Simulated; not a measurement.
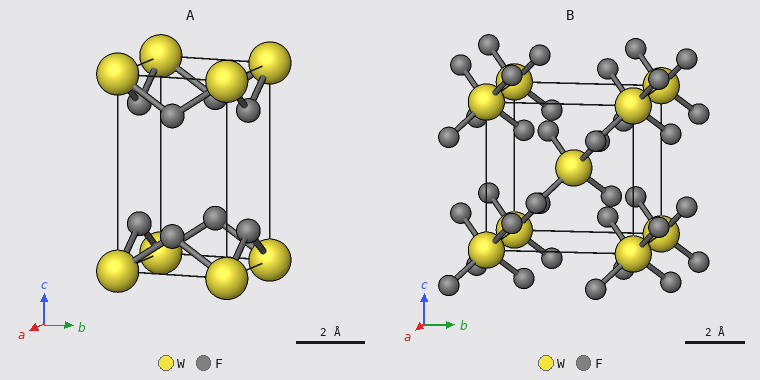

Two structures of WF$_{4}$, each relaxed to rest (conventional cells in solid outline, small ones repeated, not to one scale). Method: DFT PBE, scalar-relativistic, plane waves, PAW, with collinear spins.

Question: Which structures are these?

Answer: A: 5 atoms a cell on a primitive tetragonal lattice, P4/mmm. B: 10 atoms a cell on a body-centred cubic lattice, I-43m.

Question: Which of the two does the method prefer?

Answer: A is lower, by 111 meV/atom at this level of theory (energies at zero smearing). Volumes: A 14.5, B 13.7 Å³/atom.

One or both may be structure types tried for this composition rather than known phases.

Run times: of two timed runs behind this (PBE cell relaxation), the shorter took 39 s of wall time and the longer 8 min, on one thread of Arm Neoverse N1 or Arm Neoverse V2. Shared hosts; development build.
